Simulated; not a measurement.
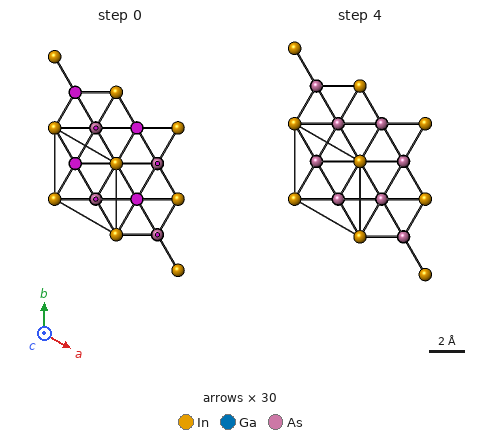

The structure of solid In5GaAs6 (a generated structure, set up in P3m1) (coarse preliminary run) before (left) and after (right) a relaxation, at one scale. The purple arrows give the displacements (the part carried along by the change of the cell is left out), magnified 30 times.

The picture is a ball-and-stick view of the cell of the calculation, repeated 2 × 2 × 1 with one cell outlined, seen along the c axis.

Method: DFT PBE, scalar-relativistic, plane waves, PAW. (plane-wave cutoff 420 eV; k-point mesh 6 × 6 × 1; occupations gaussian; smearing width 0.1 eV; no spin polarisation; cell and atoms relaxed; force threshold 0.04 eV/Å; at most 70 steps)

**What changed between the two?**

The largest move relative to the cell is that of an As atom, 0.16 Å along +c. By element the largest moves are As 0.16 Å, In 0.13 Å. Ga stays in place. The drawn cell changes as follows: a = b 4.085 → 4.328 Å (+5.9 %), c 20.015 → 21.179 Å (+5.8 %); the volume changes by +18.7 %. Near-neighbour distances that change, for instance: As–In 2.502 → 2.679 Å, As–Ga 2.502 → 2.602 Å, As–Ga 2.502 → 2.493 Å. Among the angles between lasting bonds that change: As–Ga–As 109.5° → 106.2°, In–As–Ga 109.5° → 106.2°, As–Ga–As 109.5° → 112.5°. The space group stays P3m1 (No. 156). After 3 accepted moves (4 points after the start) the energy has fallen by 176 meV per atom. The largest force component goes from 1.4 to 0.014 eV/Å. Pressure: 13.26 GPa at the start and 0.05 GPa at the end. At 1 point the geometry stayed and the basis and grid were re-selected for the new cell (energy shift of 1.1 meV per atom at most each time). The run took 2.8 min on 1 thread of Intel(R) Xeon(R) Processor @ 2.50GHz (Skylake/Cascade Lake), with other jobs on the host, peak memory 0.72 GiB.
